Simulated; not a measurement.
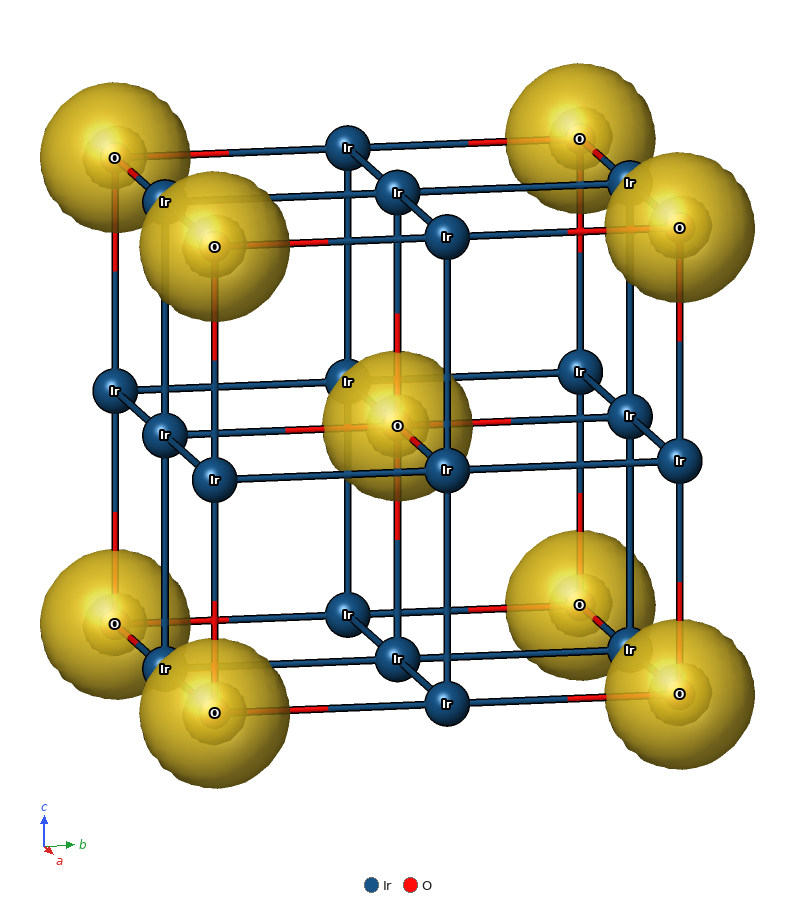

Ir3O. Isosurface of the ELF at 0.7 (yellow), seen slightly off an axis. Core shells and regions of very low density are left out. Sticks mark near contacts.

Space group Im-3m; a structure generated by program, which may or may not match a known phase; computed without spin polarisation.

Computed with DFT PBE, scalar-relativistic, plane waves, PAW.

Input file:

```
crystal:
  lattice:
    - [-2.4764542149, 2.4764542149, 2.4764542149]
    - [2.4764542149, -2.4764542149, 2.4764542149]
    - [2.4764542149, 2.4764542149, -2.4764542149]
  atoms:
    - { symbol: Ir, position: [0.0, 0.5, 0.5] }
    - { symbol: Ir, position: [0.5, 0.0, 0.5] }
    - { symbol: Ir, position: [0.5, 0.5, 0.0] }
    - { symbol: O, position: [0.0, 0.0, 0.0] }
basis:
  ecutwfc: 420
kpoints:
  mp_grid: { grid: [14, 14, 14] }
hamiltonian:
  xc: pbe
scf:
  occupations: { method: gaussian, width: 0.1 }
output:
  forces: true
  stress: true
  eigenvalues: true
  write_density: true
  write_potential: true
  elf: true
  volumetric_format: npy
relax:
  adjacent_minimum: "off"
  f_tol: 0.01
  max_steps: 80
  cell: { stress_tol: 0.05 }
```

Run with:

```sh
dft run input.yaml --threads 1 --pin off --max-ram 2560MiB --backend cpu --events-out ev --progress --plain --runs-dir out
```

Below, planes, directions and counts refer to the conventional cell (a = 4.95 Å, b = 4.95 Å, c = 4.95 Å, α = 90.00°, β = 90.00°, γ = 90.00°).

The fields are those of the relaxed geometry.

What do the ELF domains correspond to?

Answer. The ELF exceeds this value in two regions wrapped around O (the valence shell of each), counted in one cell of 8 atoms. Any copies at cell faces, edges or corners count once.

Values along some short contacts:
Ir–Ir (2.47 Å): the ELF is about 0.35 at the midpoint. Ir–O (2.47 Å): the ELF is about 0.15 at the midpoint: no localised pair shows between them.

Does the calculation give a band gap?

Answer. It has no gap at the Fermi level in this calculation; for some compounds with open d or f shells that is a failure of the functional, or of the magnetic order tried, and not a property.

Cost: the PBE cell relaxation behind this (4 atoms in its input) took 39 s of wall time on one thread of Arm Neoverse V1, with a peak memory of 0.44 GiB. The host was shared, and the program was a development build.
